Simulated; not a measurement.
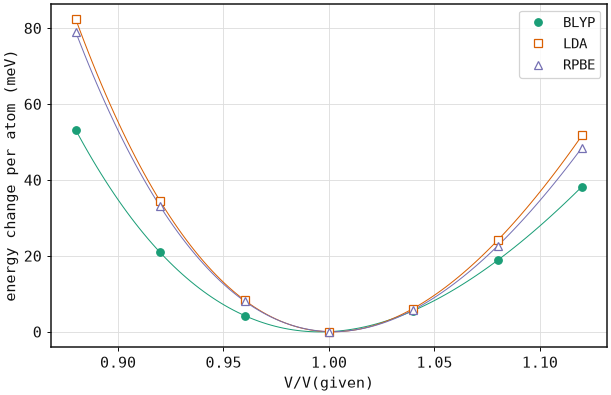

The plot gives the computed energy change per atom against V/V(given), with one curve for each functional, for Si (space group Im-3m).

Calculation: plane-wave DFT, scalar-relativistic PAW made under PBE with cores redone for the functional, no dispersion; the given relaxed cell is scaled uniformly, energy at zero smearing counts from the unscaled cell, pressure at the given Fermi-Dirac smearing is positive in compression. All runs: no spin polarisation.

wave cutoff 420 eV; smearing width 0.1 eV; k mesh 16×16×16.

V(given) differs: BLYP 16.44 Å³/atom, LDA 14.09 Å³/atom, RPBE 14.80 Å³/atom.

Order the curves by fitted bulk modulus, smallest first.

Answer. BLYP 61, RPBE 92, LDA 102 GPa.

The computed values:

BLYP:
```
V/V(given)  energy change per atom (meV)
      0.88                         53.13
      0.92                         20.90
      0.96                          4.28
      1.00                          0.00
      1.04                          5.55
      1.08                         18.88
      1.12                         38.26
```

LDA:
```
V/V(given)  energy change per atom (meV)
      0.88                         82.32
      0.92                         34.38
      0.96                          8.35
      1.00                          0.00
      1.04                          6.13
      1.08                         24.13
      1.12                         51.74
```

RPBE:
```
V/V(given)  energy change per atom (meV)
      0.88                         78.92
      0.92                         33.06
      0.96                          8.07
      1.00                          0.00
      1.04                          5.77
      1.08                         22.66
      1.12                         48.52
```

Run times: 21 timed runs behind this took 0.39 to 1.1 s of wall time each (median 0.7 s), on 2 threads of AMD EPYC 7R43 (Zen 3) or AMD EPYC 9R45 (Zen 5), where recorded. Of these: RPBE equation of state (7 runs), 0.39 to 0.56 s each; BLYP equation of state (7 runs), 0.7 to 1.1 s each. Each time covers all that its run computed. Some hosts were shared, and the program was a development build.
